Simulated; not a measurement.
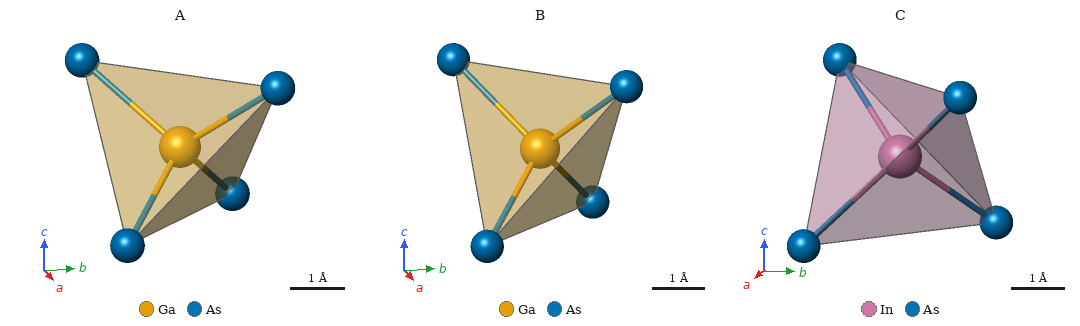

Coordination polyhedra in InGa3As4 (I-42m). The shape measure S (0 to 100) is the computed least-squares distance from an ideal polyhedron; S = 0 means ideal. Origin: the geometry relaxed with DFT, PBE, plane waves, PAW; the starting structure was generated, so it need not be a known form of this composition.

### Which coordination does each panel show?

A. Ga1 site, GaAs4: an essentially ideal tetrahedron (coordination number 4, S = 0.04; next best see-saw, S = 9.0); mean bond 2.51 Å.
B. Ga2 site, GaAs4: a slightly distorted tetrahedron (coordination number 4, S = 0.17; next best see-saw, S = 9.1); mean bond 2.49 Å.
C. InAs4: an essentially ideal tetrahedron (coordination number 4, S = 0.00; next best see-saw, S = 9.6); mean bond 2.65 Å.

Cost: the PBE relaxation behind this (8 atoms in its input) took 68 s of wall time on 2 threads of AMD EPYC 7R13 (Zen 3), with a peak memory of 0.91 GiB. The host was shared, and the program was a development build.
